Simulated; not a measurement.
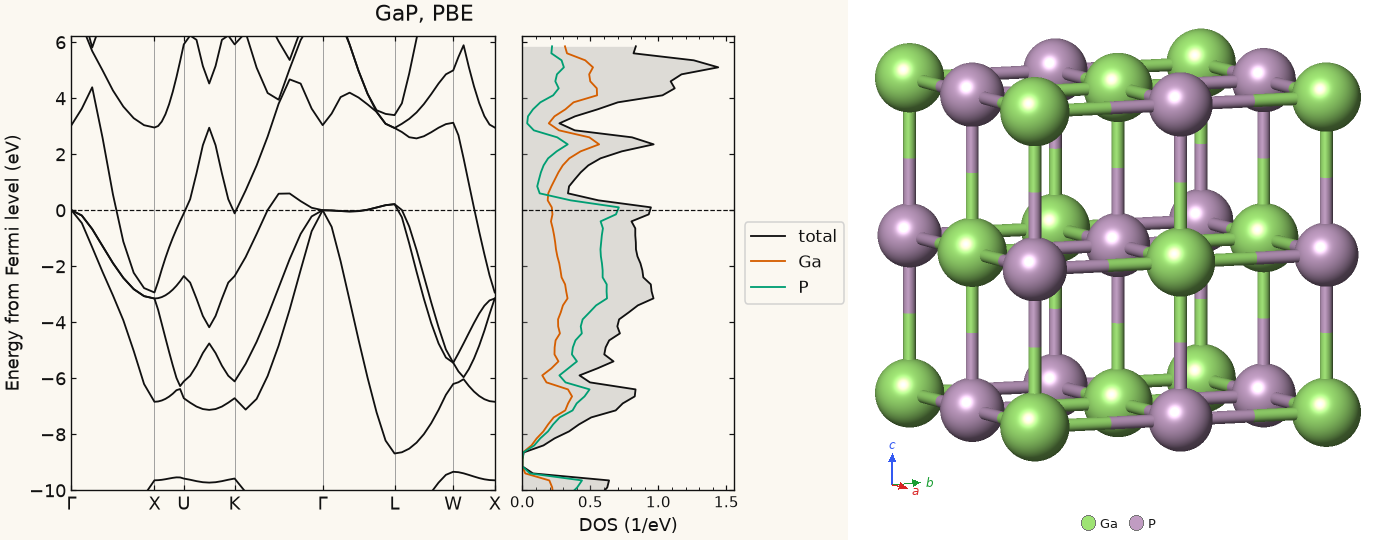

Write a caption that states what the plot shows.

Band structure and density of states of GaP, space group Fm-3m (No. 225), 2 atoms in the cell, a structure borrowed from another compound, beside the structure. Computed with an electronic-structure code: DFT with PBE, PAW plane waves, no spin polarisation, 12×12×12 k mesh, Fermi-Dirac smearing of 0.057 eV. Energies are counted from the Fermi level. The path runs straight from each named point to the next. The partial curves are projected on Löwdin-orthogonalised atomic shells.

A metal: bands cross the Fermi level along this path. At X the nearest levels lie 2.94 eV below and 2.95 eV above the Fermi level. The density of states at the Fermi level is about 0.94 per eV and cell (mean within 0.25 eV), or 0.47 per atom. By projected weight, the states within 0.3 eV of the Fermi level are P (75 %) and Ga (25 %).

The structure was built from a prototype or by substitution, so it need not be a known phase. The cell is at 17 GPa in this functional.

The run behind this (2 atoms in its input) took 17 s (wall time) on one thread (processor not recorded). The program was a development build.
